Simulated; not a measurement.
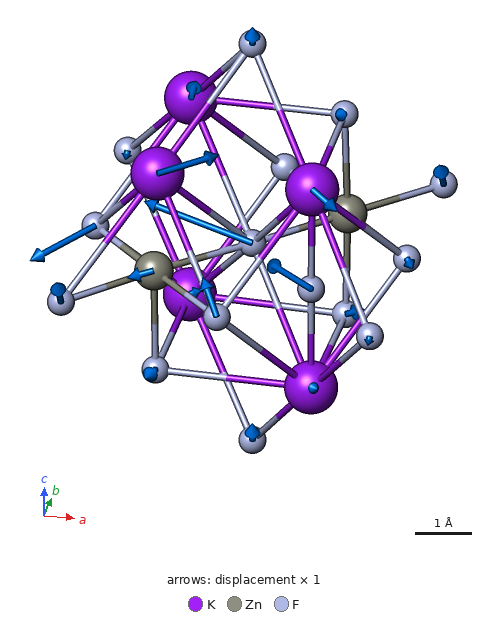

This is a relaxation of a defect cell of composition K₉Zn₈F₂₄ (cell charge +1). The starting structure is drawn; blue arrows show the displacements, at their true length.

A ball-and-stick model of the atoms within 4.2 Å of the atom that moves most (axes of the conventional cell (2 times the calculation's cell) (origin shifted)), seen from a free direction. Lengths and directions refer to the drawn axes.

Level of theory: DFT, PBEsol, PAW, plane waves. Settings: plane-wave cutoff 420 eV; k-point mesh 1 × 1 × 1; mesh shifted by (0.25, 0.25, 0.25); no spin polarisation; atoms relaxed in a fixed cell; force threshold 0.03 eV/Å; at most 80 steps.

Q: Which element moves most?

A: Fluorine: up to 2.13 Å, against 1.28 Å for potassium.

Q: What happened in the run?

A: The largest move is that of an F atom, 2.13 Å roughly along [−3 0 1]. By element the largest moves are F 2.13 Å, K 1.28 Å, Zn 0.54 Å. The lattice vectors keep their values. Near-neighbour distances that change, for instance: F–K 2.837 → 4.719 Å, F–K 4.558 → 2.704 Å, F–K 2.878 → 4.684 Å, F–Zn 2.003 → 3.751 Å. New near contacts form: F–K (3.47 → 2.57 Å), F–K (3.96 → 2.42 Å), F–K (4.56 → 2.70 Å), F–Zn (2.84 → 1.87 Å). Near contacts open: F–K (2.84 → 4.15 Å), F–K (2.84 → 4.72 Å), F–K (2.86 → 4.50 Å), F–K (2.87 → 3.85 Å). Bond angles that change, for instance: K–F–K 179.5° → 80.9°, K–F–Zn 88.3° → 148.3°, F–Zn–F 177.5° → 130.9°. After 21 geometry steps the energy has fallen by 9.988 eV per cell of the calculation. The largest force component goes from 8.6 to 0.024 eV/Å. The run took 98 s on 7 threads of Arm Neoverse-V2, peak memory 1.2 GiB.

Limits of the set-up: the periodic images lie only 8.1 Å apart, so the values are limited by the cell's size; the cell is charged, on a uniform background, and energies carry no finite-size correction.
